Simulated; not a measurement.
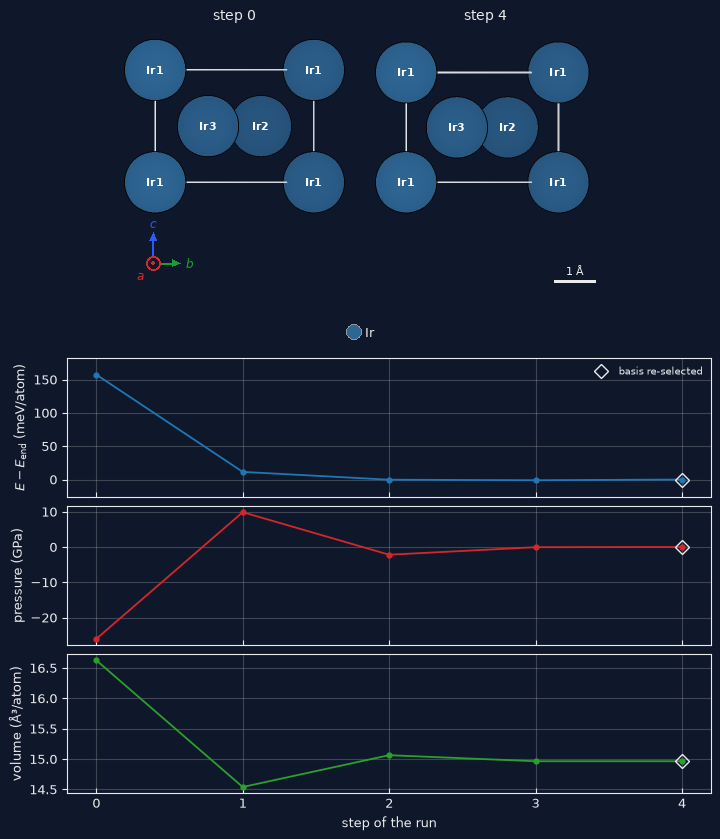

First and last geometry of a relaxation of solid Ir (built on the omega_191 type) (coarse preliminary run), with the history of the run. Style: spheres-only. Shown: the cell of the calculation, along the a axis.

Case: omega type (P6/mmm, No. 191).

Level of theory: DFT PBE, scalar-relativistic, plane waves, PAW.

Input
```yaml
crystal:
  lattice:
    - [4.5461018397, 0.0, 0.0]
    - [-2.2730509199, 3.9370396814, 0.0]
    - [0.0, 0.0, 2.7869580843]
  atoms:
    - { symbol: Ir, position: [0.0, 0.0, 0.0] }
    - { symbol: Ir, position: [0.3333333333, 0.6666666667, 0.5] }
    - { symbol: Ir, position: [0.6666666667, 0.3333333333, 0.5] }
basis:
  ecutwfc: 420
kpoints:
  mp_grid: { grid: [6, 6, 6] }
hamiltonian:
  xc: pbe
scf:
  occupations: { method: gaussian, width: 0.1 }
  lower_state_search: "off"
output:
  forces: true
  stress: true
  eigenvalues: true
relax:
  adjacent_minimum: "off"
  f_tol: 0.04
  max_steps: 70
  cell: { stress_tol: 0.4 }
```

Question: Did the run converge, and what did it change?

Answer: It converged. Over 3 accepted moves (4 points after the start) the energy falls by 158 meV per atom. All forces vanish by symmetry, so only the cell relaxes. Pressure: −26.01 GPa at the start and 0.03 GPa at the end. The SCF was repeated once at an unchanged geometry on a basis and grid sized afresh for the cell, which shifted the energy by 1.0 meV per atom at most. The atoms keep their places relative to the cell (all moves are under 0.005 Å). The volume changes by −10.0 %, with a = b 4.546 → 4.363 Å (−4.0 %), c 2.787 → 2.724 Å (−2.3 %). Some distances before and after: Ir2–Ir3 2.625 → 2.519 Å, Ir1–Ir1 2.787 → 2.724 Å. The space group stays P6/mmm (No. 191).

Limits of the set-up: the k-point mesh may be coarse for a cell with partly filled bands.

Cost: the PBE cell relaxation behind this (3 atoms in its input) took 18 s of wall time on one thread (processor not recorded). The program was a development build.
